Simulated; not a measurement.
System: Li₂S, space group Fm-3m (No. 225) (cell built by us, not taken from a database).

Structure:
```xyz
3
Lattice="0.0000 2.8271 2.8271 2.8271 0.0000 2.8271 2.8271 2.8271 0.0000" Properties=species:S:1:pos:R:3 pbc="T T T"
S     0.0000    0.0000    0.0000
Li    1.4136    1.4136    1.4136
Li    4.2407    4.2407    4.2407
```

Method: Born effective charges by linear response at the zone centre, in units of the proton charge, Cartesian axes of the given cell; DFT, PBEsol, plane waves, PAW. Level: PBEsol, no spin polarisation.

- periodic directions: 3
- potentials: PAW
- wave cutoff: 420 eV
- k mesh: 6×6×6

Predict the mean Born effective charge of each atom. The cases: S; Li 1; Li 2.

The largest in size is that of S, −1.87 e, and the charges add up to 0.00 e. The charges are isotropic.

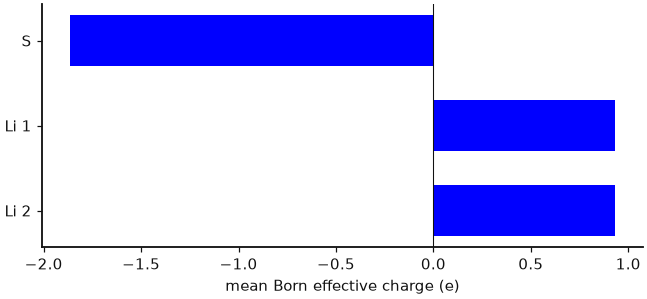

The PBEsol phonon run behind this took 3.4 s (wall time) on 4 threads of Intel Xeon 6975P-C (Granite Rapids), with a peak memory of 0.44 GiB. The host was shared, so the time is rough. The program was a development build.
